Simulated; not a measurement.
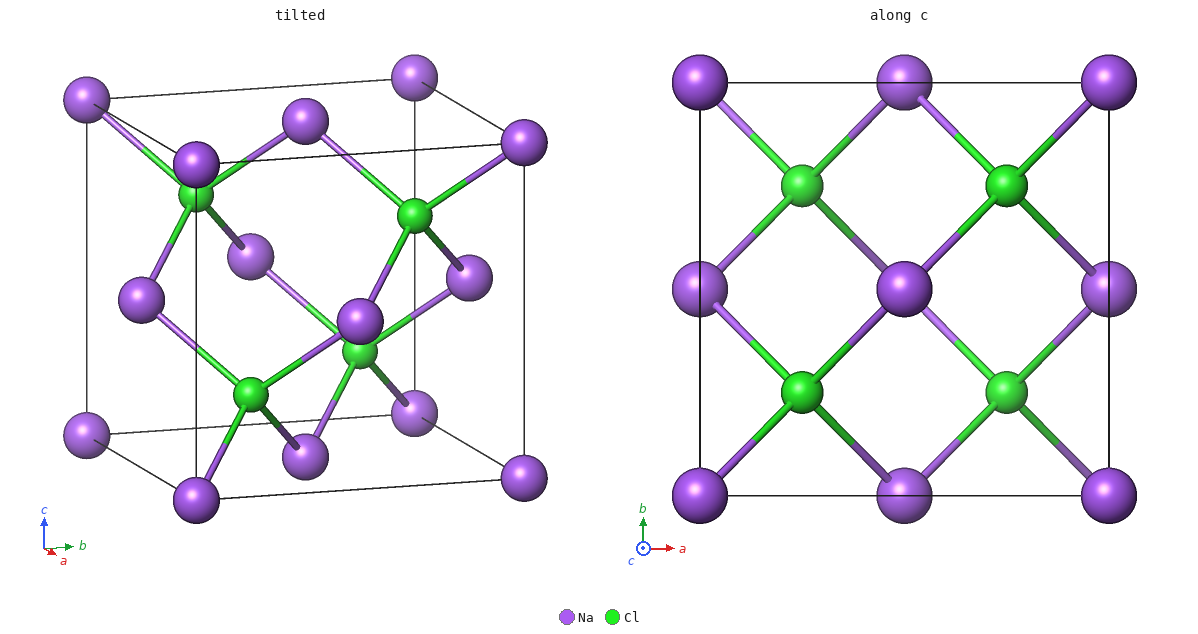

The crystal in a ball-and-stick representation, seen slightly off an axis and along the c axis. The parallelepiped is the drawn cell (a repeat of the simulation cell).

NaCl, a = 6.175 Å, b = 6.238 Å, c = 6.175 Å, α = 90.00°, β = 90.00°, γ = 90.00°. Strictly the space group is I-4m2 (No. 119, within 0.01 Å). It is a distorted form of a face-centred cubic structure, space group F-43m (No. 216) within 0.25 Å: zinc blende (sphalerite type). It goes back to a structure type filled with these elements by a generator (whether the compound takes this form wasn't checked). The cell was then strained or its atoms displaced on purpose. It was run through an electronic-structure code as a DFT input.

This one geometry was computed with an electronic-structure code (DFT, plane waves, PAW) at three levels of theory: PBE, HSE06 and r2SCAN. It was relaxed with r2SCAN and then strained.

How does the band gap change with the level of theory?

PBE: a gap of 4.91 eV, direct; r2SCAN: a gap of 5.52 eV, direct; HSE06: a gap of 6.22 eV, direct.

Collect the results in a table.

| level | cutoff (eV) | k-mesh of the run's cell | gap (eV) | pressure (GPa) |
| --- | --- | --- | --- | --- |
| PBE | 420 | 8×8×8 | 4.91 | 0.5 |
| HSE06 | 420 | 6×6×6 | 6.22 | 0.2 |
| r2SCAN | 500 | 8×8×8 | 5.52 | -0.2 |

Gaps are taken on the k-mesh, the band path or extra points of each run.

Wall-clock times with 2 atoms in the input: PBE single point, 0.7 s; r2SCAN single point, 1.9 s; HSE06 single point, 16 s. They ran on 4 threads (processor not recorded). Launch command: `dft run input.yaml --threads 4 --pin off --max-ram 3686MiB --backend cpu --events-out ev --progress --plain --runs-dir out`. This isn't a like-for-like benchmark. The program was a development build.
